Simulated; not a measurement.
## Geometry relaxation, with input and output: Rh (part 1 of 2)

The run: geometry relaxation of Rh (Fm-3m, 1 atom in the cell). Method and program: DFT, PBE, plane waves, PAW, spin-polarised.

The structure was built on a prototype by a generator; it need not be a known phase. Figures and captions count atoms from 1; the log counts them from 0 in places.

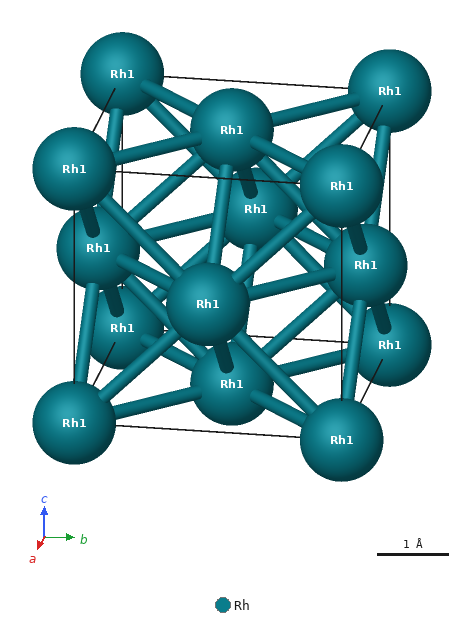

The input geometry (ball-and-stick view of the cell 4 times as large as that of the calculation, set on its symmetry axes, seen at an oblique angle; atoms are numbered from 1 in the order of the input).

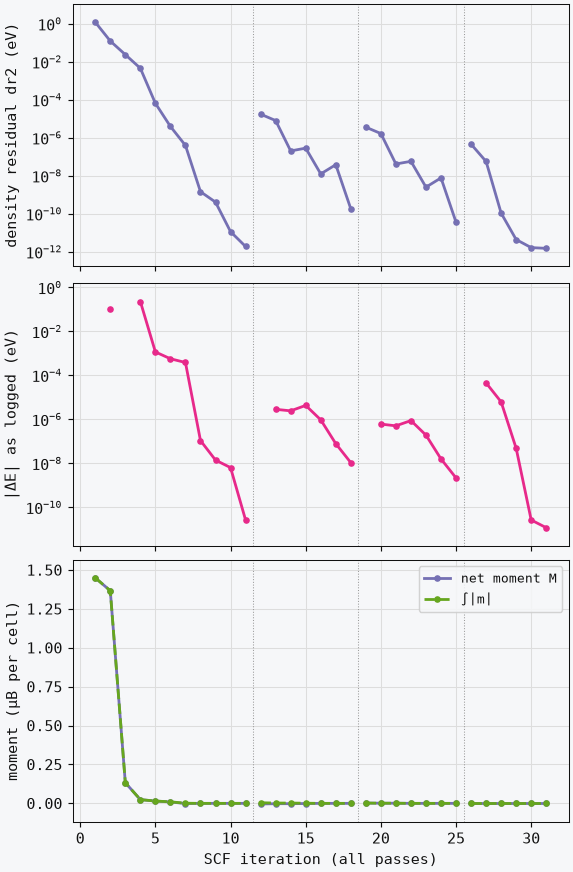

Convergence of the self-consistent field: density residual dr2, size of the energy change and magnetic moment against the SCF iteration. The dotted lines part the SCF passes of the relaxation: geometry steps, rejected trials and re-solves on a re-selected basis. The passes take 11, 7, 7 and 6 iterations. The net moment goes from 1.4 to 0.0 μB per cell, and ∫|m| falls to zero.

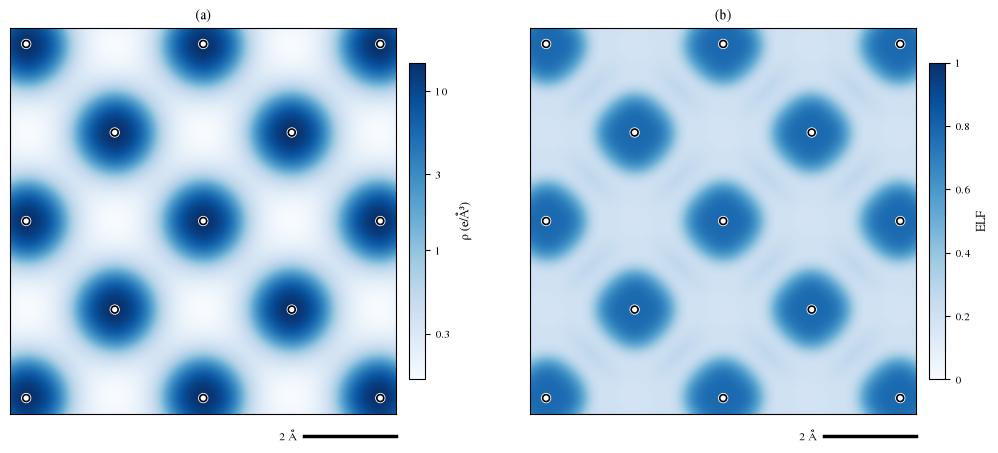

(a) valence charge density (pseudo); (b) electron localisation function on the (010) plane of the conventional cell. Circles mark the nuclei in the plane (Rh). The section cuts through Rh sites. Rh–Rh (2.71 Å): ρ at the midpoint is about 0.35 e/Å³; the ELF is about 0.25 at the midpoint; no shared electron pair. Away from the nuclei the density in this plane falls to 0.15 e/Å³ at its lowest. The strong features right at Rh lie inside the PAW spheres (semicore, d or f shells) and say nothing about bonding. The plotted fields are those of the smooth pseudo-waves, so they aren't physical inside the PAW spheres.

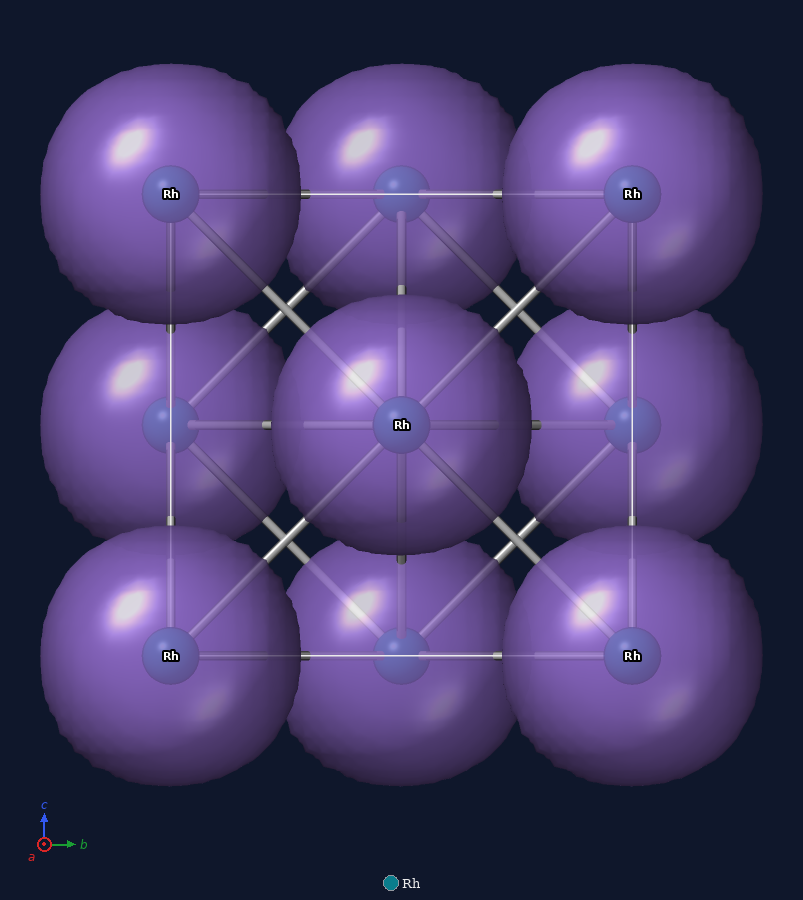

Isosurface of the valence electron density at 0.5 e/Å³ (purple), seen along the a axis. Sticks mark near contacts. The outline is the cell set on symmetry axes. At this value the density breaks into separate islands; it holds about 85 % of the electrons treated as valence (semicore included). It is pinched off along the Rh–Rh (2.71 Å) contacts. On the grid the lowest density along these lines, outside the cores, is 0.35 e/Å³ (Rh–Rh, 2.71 Å).

These pictures come from the run below.

## Input file
```yaml
crystal:
  lattice:
    - [0.0, 1.9152057761, 1.9152057761]
    - [1.9152057761, 0.0, 1.9152057761]
    - [1.9152057761, 1.9152057761, 0.0]
  atoms:
    - { symbol: Rh, position: [0.0, 0.0, 0.0], spin: 3.0 }
kpoints:
  mp_grid: { grid: [19, 19, 19] }
scf:
  occupations: { method: fermi_dirac, width: 0.1 }
hamiltonian:
  xc: pbe
  pseudopotentials: { kind: paw }
output:
  forces: true
  stress: true
  write_density: true
  write_potential: true
  elf: true
  volumetric_format: npy
relax:
  f_tol: 0.005
  max_steps: 40
  cell: {}
magnetization:
  spin_polarized: true
```

Launched with:
```bash
dft run input.yaml --threads 3 --pin off --max-ram 8192MiB --backend cpu --events-out ev --progress --plain --runs-dir out
```

## Output
```
Engine: dft, x86_64-unknown-linux-gnu
Pseudopotentials: kind: paw
Pseudopotential: Rh, paw, valence charge 17, recommended cutoff 420 eV (normal), Rh.paw
Functional definition: PBE
  parameter kappa = 0.804
  parameter beta = 0.06672455060314922
  exchange = pbe_x(kappa = kappa, mu = beta*pi^2/3)
  correlation = pbe_c(beta = beta)
Crystal: 1 atoms, lattice volume = 14.050 Å³
Basis set: ecut = 420 eV, 283 PW (Γ), exchange–correlation on 40×40×40 points (8 copies of the dense FFT grid, shifted against one another)
Bands: 14, of which v1, the nominal top of the filled ones, is band 9 counted from 1 (8 counted from 0)
Symmetry: 48 space group operations
Space group: Fm-3m (ITA 225), of the structure as read, at distance tolerance 2.4e-5 Å
Magnetic group: BNS 225.116 (UNI 1618), of the structure as read, at distance tolerance 2.4e-5 Å
k-points: 220 of 6859
Non-local potential: Rh, projectors of the file, l = 0: 3, l = 1: 2, l = 2: 2, l = 3: 1
PAW form: soft (Blöchl's): semilocal exchange-correlation on the pseudo side does not see the compensation charge
PAW one-centre angular grid: Rh, 590 points (default); XC on 64 Gauss nodes
Initial density: superposition of atomic densities (chi_scale 0.1, normalization cell)
Starting moments: Σ|m| = 3 μB on 1 of 1 site
Initial wavefunctions: pseudopotential atomic-orbital guess
Functional: x = pbe(κ = 0.804, μ = 0.2195149727645171), c = pbe(β = 0.06672455060314922)
SCF iter   1: F=—  HF=-6402.308070 eV  |F-HF|=—  |Δ(HF+E_count)|=         —  Δρ=8.27e-2 (↑8.27e-2 ↓6.47e-2)  dr2=1.21e0  dr2_m=4.28e-1  M=1.450 μB ∫|m|=1.450 μB  β_m=0.30  ethr=3.10e-3  ⟨swp⟩=5.1  Hψ=33032  notcnv=0
Mixer restart at iter 1: flushing history
preconditioner: auto → none  [metal: Δε(μ)=0.008 eV  Ē_g=15.848 eV  σ=0.100 eV  W_gap=0.02  n_scr=0 (ndim 8)  ℏωp=29.7 eV  f_vac=0.000  D(μ)=1.09/eV (n_scr^D=14)]
SCF iter   2: F=—  HF=-6402.202796 eV  |F-HF|=—  |Δ(HF+E_count)|=   1.05e-1  Δρ=4.77e-2 (↑4.77e-2 ↓4.38e-2)  dr2=1.23e-1  dr2_m=2.36e-1  M=1.367 μB ∫|m|=1.367 μB  β_m=0.41  ethr=3.10e-3  ⟨swp⟩=2.7  Hψ=13509  notcnv=0  defer=196
SCF iter   3: F=—  HF=-6403.139979 eV  |F-HF|=—  |Δ(HF+E_count)|=         —  Δρ=1.01e-1 (↑1.01e-1 ↓9.70e-2)  dr2=2.37e-2  dr2_m=1.23e0  M=0.133 μB ∫|m|=0.133 μB  β_m=1.00  ethr=7.25e-4  ⟨swp⟩=2.0  Hψ=9556  notcnv=0  defer=196
Mixer restart at iter 3: flushing history
SCF iter   4: F=—  HF=-6402.912246 eV  |F-HF|=—  |Δ(HF+E_count)|=   2.28e-1  Δρ=5.84e-3 (↑4.47e-3 ↓5.84e-3)  dr2=4.54e-3  dr2_m=2.26e-3  M=0.024 μB ∫|m|=0.024 μB  β_m=0.41  ethr=2.94e-4  ⟨swp⟩=2.4  Hψ=12180  notcnv=0  defer=211
SCF iter   5: F=—  HF=-6402.911084 eV  |F-HF|=—  |Δ(HF+E_count)|=   1.16e-3  Δρ=3.03e-3 (↑3.03e-3 ↓2.73e-3)  dr2=6.50e-5  dr2_m=1.05e-3  M=0.015 μB ∫|m|=0.015 μB  β_m=0.44  ethr=2.67e-5  ⟨swp⟩=2.6  Hψ=9748  notcnv=0  defer=196
SCF iter   6: F=—  HF=-6402.911652 eV  |F-HF|=—  |Δ(HF+E_count)|=   5.68e-4  Δρ=1.87e-3 (↑1.87e-3 ↓1.81e-3)  dr2=3.93e-6  dr2_m=4.33e-4  M=0.009 μB ∫|m|=0.010 μB  β_m=0.72  ethr=3.83e-7  ⟨swp⟩=2.4  Hψ=9948  notcnv=0  defer=196
SCF iter   7: F=—  HF=-6402.912035 eV  |F-HF|=—  |Δ(HF+E_count)|=   3.84e-4  Δρ=1.06e-4 (↑3.97e-5 ↓1.06e-4)  dr2=3.94e-7  dr2_m=5.40e-7  M=-0.001 μB ∫|m|=0.001 μB  β_m=0.86  ethr=2.31e-8  ⟨swp⟩=2.0  Hψ=10251  notcnv=0  defer=196
SCF iter   8: F=—  HF=-6402.912035 eV  |F-HF|=—  |Δ(HF+E_count)|=   1.08e-7  Δρ=3.12e-5 (↑3.12e-5 ↓2.90e-5)  dr2=1.45e-9  dr2_m=1.15e-7  M=-0.000 μB ∫|m|=0.000 μB  β_m=0.93  ethr=2.32e-9  ⟨swp⟩=2.3  Hψ=8582  notcnv=0  defer=196
SCF iter   9: F=—  HF=-6402.912035 eV  |F-HF|=—  |Δ(HF+E_count)|=   1.40e-8  Δρ=7.51e-6 (↑5.86e-6 ↓7.51e-6)  dr2=4.09e-10  dr2_m=5.69e-9  M=-0.000 μB ∫|m|=0.000 μB  β_m=0.97  ethr=8.52e-12  ⟨swp⟩=2.2  Hψ=10581  notcnv=0  defer=196
SCF iter  10: F=—  HF=-6402.912035 eV  |F-HF|=—  |Δ(HF+E_count)|=   6.36e-9  Δρ=5.13e-7 (↑5.13e-7 ↓3.15e-7)  dr2=1.14e-11  dr2_m=1.86e-11  M=0.000 μB ∫|m|=0.000 μB  β_m=0.98  ethr=2.41e-12  ⟨swp⟩=2.0  Hψ=10171  notcnv=0  defer=196
SCF iter  11: F=-6402.912035 eV  HF=-6402.912035 eV  |F-HF|=3.64e-12  |Δ(HF+E_count)|=  2.64e-11  Δρ=1.14e-7 (↑2.47e-8 ↓1.14e-7)  dr2=1.89e-12  dr2_m=4.10e-13  M=-0.000 μB ∫|m|=0.000 μB  ethr=1.00e-12  ⟨swp⟩=3.5  Hψ=22539  notcnv=0
WARN: the starting moments were not kept: the SCF closed with an absolute magnetisation of 1.1e-6 μB, where they sum to 3 μB in size (1 site). That is at most 0.1 of that sum. Measured as dr2_m measures the in/out step, that magnetisation stands 8.8e-13 eV from none, at or under the dr2_threshold of 1.0e-7 eV: it is no larger than a step whose dr2_m would equal this threshold. The system may hold no moment; this SCF shows only that its start led to no more than that. To try another start: raise the starting moments (crystal.atoms[].spin, magnetization.per_species, magnetization.initial_magnetization, or on a non-collinear deck that types none of these the spinor_matrix: blocks that start its atoms; where the total moment is fixed, keep their sum and leave initial_magnetization as it is; typed ones take the place of any that the run laid by itself, positive ones on a crystal's lanthanoids without a Hubbard term where scf.initial_density.shell_occupations: [] is typed) or, if the notice of its spin-set hold's release reads "site moments contracting" or "site moments show no strong build", lengthen the hold (scf.mixing.spin_hold: { on: { confirm: 4 } }). Each may lead to a state that holds a moment. A second SCF, from the converged charge density, with the starting moments and any scf.initial_density.shell_occupations laid on it anew, would have followed, and was not run: the deck does not ask for one (magnetization.retry_lost_moments is false, the default). To let it run, set magnetization.retry_lost_moments: true and run the deck again, where that key's refused combinations let it; where memory then withholds it, that run's warning says so.
SCF 1 converged in 11 iterations: F = -6402.912035 eV  dr2 = 1.89e-12
  greatest PAW one-centre occupation: 1.000 electrons in one spin orbital (limit 2), on the Rh atom at site 0 (counted from 0), in its partial waves of l = 0
relax step   1: F+E_penalty+E_count = -6402.91203524 eV  Δ(F+E_penalty+E_count) = +0.000e0 eV  max|allowed force component| = 0.000e0 eV/Å  Δτ_max = 0.0000 Å  P = +0.306 GPa  Ω = 14.050 Å³  (11 SCF iters, accepted)
Crystal: 1 atoms, lattice volume = 14.081 Å³
Initial density: handed on by an earlier stage of this run
Starting moments: Σ|m| = 3 μB on 1 of 1 site; this step starts from the density that it was given
Initial wavefunctions: those handed on with the density
iter 1 solved again at ethr=1.02e-7 eV; its pass at ethr=3.10e-3 eV (dr2=1.74e-5 eV) is discarded
```

Cost: the run behind this needed 8.6 s on 3 threads of Intel Xeon Platinum 8375C (Ice Lake), with a peak memory of 0.41 GiB. The host was shared, so the time is rough. The program was a development build.
